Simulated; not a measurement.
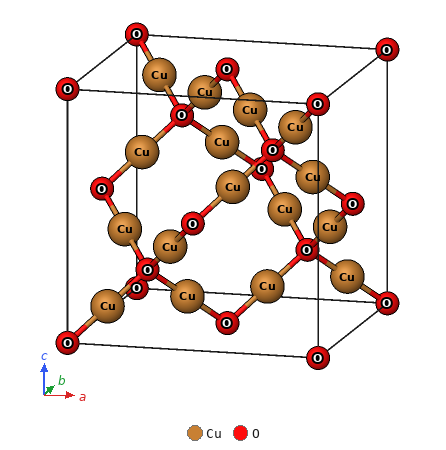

This ball-and-stick model is shown slightly off an axis. The wireframe shows the conventional unit cell. Cell: a = 8.49 Å, b = 8.49 Å, c = 8.49 Å, α = 90.00°, β = 90.00°, γ = 90.00°.

The cell started as a structure type filled with these elements by a generator (whether the compound takes this form wasn't checked). Earlier steps of the study may have refined or changed the cell and positions. It was run through an electronic-structure code as a DFT input.

**Caption:**

The compound is Cu2O. The symmetry is that of Fd-3m (No. 227), on a face-centred cubic lattice. In the cell are 16 Cu, 8 O, which makes 8 formula units. Cu is coordinated by two O in a linear arrangement at about 1.8 Å. The coordination shell of O holds four Cu in a tetrahedral arrangement at about 1.8 Å. The bonds build a three-dimensional framework.

The calculation used DFT PBE+U, scalar-relativistic, plane waves, PAW, with E_cut = 420 eV, k-points about 0.21 Å⁻¹ apart, Gaussian smearing of 0.02 eV, U_eff = 4.00 eV on Cu d, no spin polarisation.

**Is the electronic structure metallic or gapped?**

A semiconductor at this level, with a gap of 1.49 eV, direct.

**Give the Bader charge of each element.**

Cu +0.55 e; O -1.09 e.

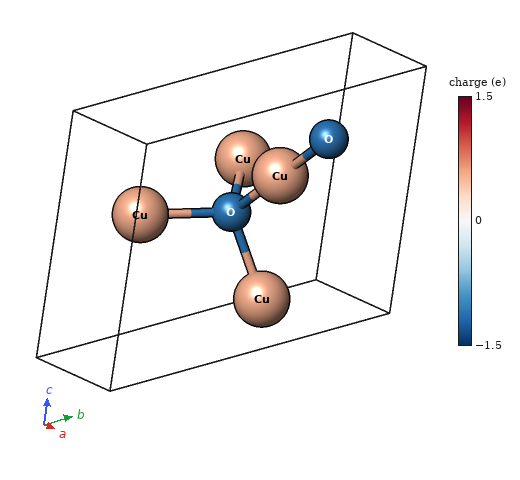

The atoms coloured by those charges. The run's cell of 6 atoms is drawn, so axes and origin can differ from the first picture.

**Does the calculation find this structure at rest?**

No. All forces vanish to within 0.01 eV/Å. The pressure is 1.4 GPa, so the cell would expand.

Timing: the PBE+U single point behind this (6 atoms in its input) took 1.8 min (wall time) on one thread of Arm Neoverse V1, with a peak memory of 0.85 GiB. Command: `dft run input.yaml --threads 1 --pin off --max-ram 2560MiB --backend cpu --events-out ev --progress --plain --runs-dir out`. The host was shared with other jobs. The program was a development build.
